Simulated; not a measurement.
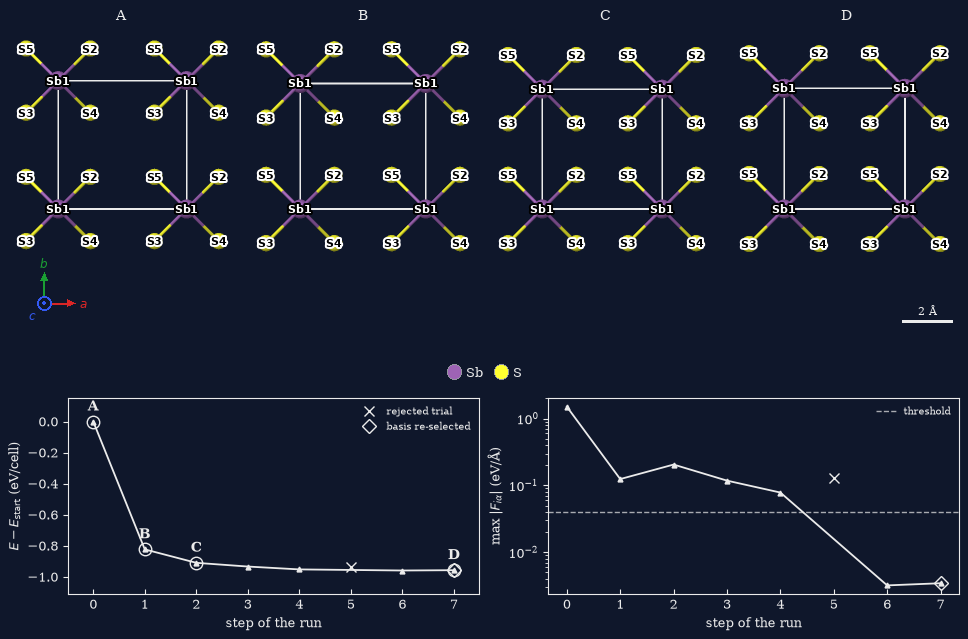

Frames of a relaxation of a crystal of SbS₄ (a generated structure, set up in P-43m) (coarse preliminary run), marked on the history of the run. A ball-and-stick model of the cell of the calculation, seen along the c axis.

Computed with DFT PBE, scalar-relativistic, plane waves, PAW. Settings: plane-wave cutoff 420 eV; k-point mesh 4 × 4 × 4; occupations gaussian; smearing width 0.1 eV; no spin polarisation; cell and atoms relaxed; force threshold 0.04 eV/Å; at most 70 steps.

Q: What happens along the run?

A: The largest moves relative to the cell, 0.34 Å, are those of S2, S3, S4 and S5. S2 goes along [1 1 1]. Sb stays in place. The drawn cell changes as follows: a = b = c 5.142 → 4.836 Å (−6.0 %); the volume changes by −16.8 %. Among the contacts that change: S2–S3 3.636 → 2.871 Å, Sb1–S2 2.226 → 2.430 Å. The space group stays P-43m (No. 215). Over 5 accepted moves (7 points after the start) the energy falls by 0.957 eV per cell of the calculation. Largest force component: 1.5 eV/Å at the start, 0.0034 eV/Å at the end. Pressure: 7.00 GPa at the start and −0.13 GPa at the end. The line search rejected the trial step at point 5 of the run, counted from 0. The SCF was repeated once at an unchanged geometry on a basis and grid sized afresh for the cell, which shifted the energy by 2.0 meV per cell of the calculation at most. Cost: 25 s on 1 thread of Intel(R) Xeon(R) Platinum 8259CL CPU @ 2.50GHz (Skylake/Cascade Lake), with other jobs on the host, peak memory 0.42 GiB. Energy changes below include the shifts from bases selected anew. From step 0 to 1: S atoms move most (0.19 Å), volume −6.5 %, energy −0.823 eV per cell of the calculation. From step 1 to 2: S atoms move most (0.11 Å), volume −13.1 %, energy −86.6 meV per cell of the calculation. From step 2 to 7: S atoms move most (0.04 Å), volume +2.3 %, energy −47.4 meV per cell of the calculation.

```json
{"step": "0", "E − E(0), meV/atom": "0.00", "largest force component, eV/Å": "1.5052", "pressure, GPa": "7.00", "volume, Å³/atom": "27.186", "note": ""}
{"step": "1", "E − E(0), meV/atom": "-164.59", "largest force component, eV/Å": "0.1244", "pressure, GPa": "-1.10", "volume, Å³/atom": "25.423", "note": ""}
{"step": "2", "E − E(0), meV/atom": "-181.91", "largest force component, eV/Å": "0.2050", "pressure, GPa": "2.53", "volume, Å³/atom": "22.099", "note": ""}
{"step": "3", "E − E(0), meV/atom": "-186.69", "largest force component, eV/Å": "0.1178", "pressure, GPa": "0.50", "volume, Å³/atom": "22.965", "note": ""}
{"step": "4", "E − E(0), meV/atom": "-190.39", "largest force component, eV/Å": "0.0782", "pressure, GPa": "0.22", "volume, Å³/atom": "22.750", "note": ""}
{"step": "5", "E − E(0), meV/atom": "-187.18", "largest force component, eV/Å": "0.1310", "pressure, GPa": "0.37", "volume, Å³/atom": "22.042", "note": "rejected"}
{"step": "6", "E − E(0), meV/atom": "-191.79", "largest force component, eV/Å": "0.0032", "pressure, GPa": "-0.12", "volume, Å³/atom": "22.615", "note": ""}
{"step": "7", "E − E(0), meV/atom": "-191.38", "largest force component, eV/Å": "0.0034", "pressure, GPa": "-0.13", "volume, Å³/atom": "22.615", "note": "same geometry, new basis"}
```
